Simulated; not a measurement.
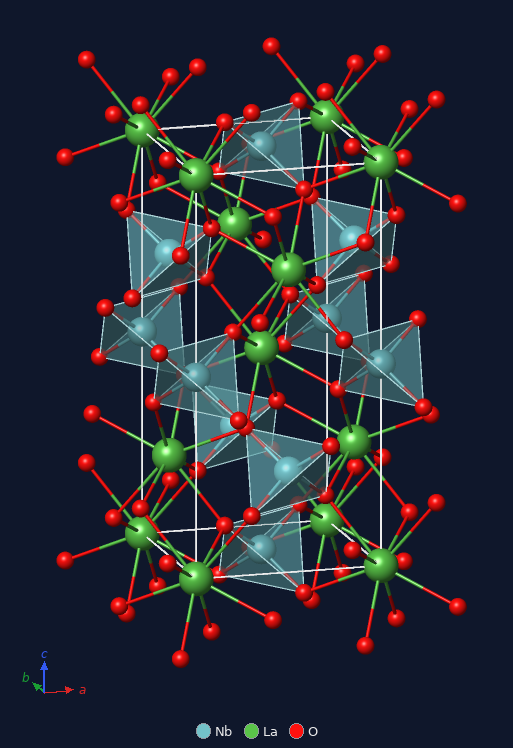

View slightly off an axis, drawn as a polyhedral model. The conventional unit cell is drawn as a box. A few atoms beyond the faces are included.

LaNbO4, space group I4_1/a (No. 88), a = 5.432 Å, b = 5.432 Å, c = 11.740 Å, α = 90.00°, β = 90.00°, γ = 90.00°. The cell started as a structure type known for this compound. Earlier steps of the study may have refined or changed the cell and positions. An electronic-structure calculation with the program was run on it.

This one geometry was computed with an electronic-structure code (DFT, plane waves, PAW) at four levels of theory: r2SCAN, PBE with spin-orbit coupling, PBEsol and LDA.

Q: Which level gives the highest pressure at this volume, and what does that say about its equilibrium volume?

A: Highest: PBE with spin-orbit coupling (0.0 GPa), which points to the largest equilibrium volume. Lowest, with the smallest volume: LDA (-9.1 GPa). Levels within 0.5 GPa of each other can't be told apart.

Q: How does the band gap change with the level of theory?

A: LDA: a gap of 4.10 eV on the k-mesh; PBEsol: a gap of 4.12 eV on the k-mesh; PBE with spin-orbit coupling: a gap of 4.15 eV on the k-mesh; r2SCAN: a gap of 4.62 eV on the k-mesh.

Q: Collect the results in a table.

A:
| level | cutoff (eV) | k-mesh of the run's cell | gap (eV) | pressure (GPa) |
| --- | --- | --- | --- | --- |
| r2SCAN | 500 | 6×6×6 | 4.62 | -2.8 |
| PBE with spin-orbit coupling | 420 | 6×6×6 | 4.15 | 0.0 |
| PBEsol | 420 | 6×6×6 | 4.12 | -5.1 |
| LDA | 420 | 6×6×6 | 4.10 | -9.1 |

Gaps are taken on the k-mesh, the band path or extra points of each run.

Wall-clock times with 12 atoms in the input: LDA single point, 8.1 s; PBEsol single point, 8.1 s; r2SCAN single point, 20 s; PBE single point with spin-orbit coupling, 99 s. They ran on 4 threads of Arm Neoverse V1. Launch command: `dft run input.yaml --threads 4 --pin off --max-ram 8192MiB --backend cpu --events-out ev --progress --plain --runs-dir out`. This isn't a like-for-like benchmark. The hosts were shared, and the program was a development build.
